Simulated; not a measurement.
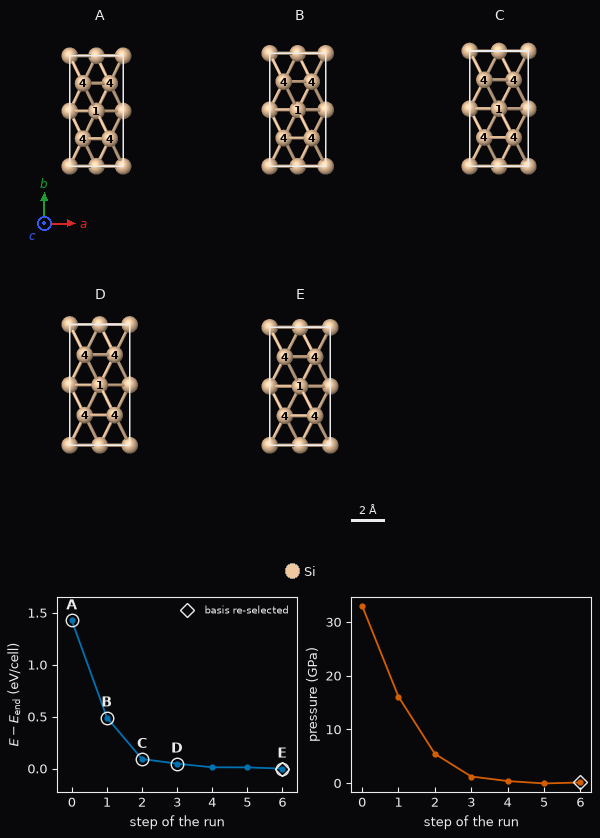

Frames of a relaxation of a crystal of Si (a generated structure, set up in Fddd) (coarse preliminary run), marked on the history of the run. The picture is a ball-and-stick view of the conventional cell (4 times the calculation's cell), seen along the c axis. Lengths and directions refer to the drawn axes.

Computed with DFT PBE, scalar-relativistic, plane waves, PAW.

The input:
```yaml
crystal:
  lattice:
    - [0.0, 3.3697117, 5.43447241]
    - [1.62637549, 0.0, 5.43447241]
    - [1.62637549, 3.3697117, 0.0]
  atoms:
    - { symbol: Si, position: [0.81733054, 0.81733054, 0.18266946] }
    - { symbol: Si, position: [0.06733054, 0.06733054, 0.43266946] }
    - { symbol: Si, position: [0.18266946, 0.18266946, 0.81733054] }
    - { symbol: Si, position: [0.43266946, 0.43266946, 0.06733054] }
basis:
  ecutwfc: 420
kpoints:
  mp_grid: { grid: [6, 6, 6] }
hamiltonian:
  xc: pbe
scf:
  occupations: { method: gaussian, width: 0.1 }
  lower_state_search: "off"
output:
  forces: true
  stress: true
  eigenvalues: true
relax:
  adjacent_minimum: "off"
  f_tol: 0.04
  max_steps: 70
  cell: { stress_tol: 0.4 }
```

Run as
```bash
dft run input.yaml --threads 1 --pin off --max-ram 2560MiB --backend cpu --events-out ev --progress --plain --runs-dir out
```

Describe the path.

Answer. Over 5 accepted moves (6 points after the start) the energy falls by 1.427 eV per cell of the calculation. The largest force component goes from 0.91 to 0.018 eV/Å. Pressure: 33.05 GPa at the start and 0.12 GPa at the end. The SCF was repeated once at an unchanged geometry on a basis and grid sized afresh for the cell, which shifted the energy by 12.0 meV per cell of the calculation at most. The largest moves relative to the cell, 0.017 Å, are those of Si1, Si2, Si3 and Si4. Si1 goes along −c. The volume changes by +24.5 %, with a 3.253 → 3.689 Å (+13.4 %), b 6.739 → 7.187 Å (+6.6 %), c 10.869 → 11.185 Å (+2.9 %). Near-neighbour distances that change, for instance: Si1–Si3 2.188 → 2.360 Å, Si1–Si4 2.252 → 2.415 Å. Among the angles between lasting bonds that change: Si4–Si2–Si4 96.0° → 102.8°, Si3–Si2–Si4 96.0° → 92.5°. The space group stays Fddd (No. 70). Cost: 19 s on 1 thread of Arm Neoverse V1, on a shared host, peak memory 0.36 GiB. Energy changes below include the shifts from bases selected anew. From step 0 to 1: volume +9.3 %, energy −0.935 eV per cell of the calculation. From step 1 to 2: volume +8.0 %, energy −0.400 eV per cell of the calculation. From step 2 to 3: volume +4.4 %, energy −44.5 meV per cell of the calculation. From step 3 to 6: Si atoms move most (0.02 Å), volume +1.1 %, energy −48.0 meV per cell of the calculation.

```tsv
step	E − E(0), meV/atom	largest force component, eV/Å	pressure, GPa	volume, Å³/atom	note
0	0.00	0.9086	33.05	14.892	
1	-233.80	0.2123	16.11	16.277	
2	-333.70	0.0445	5.47	17.576	
3	-344.83	0.1358	1.24	18.341	
4	-353.68	0.0036	0.39	18.446	
5	-353.83	0.0181	-0.05	18.538	
6	-356.83	0.0176	0.12	18.538	same geometry, new basis
```
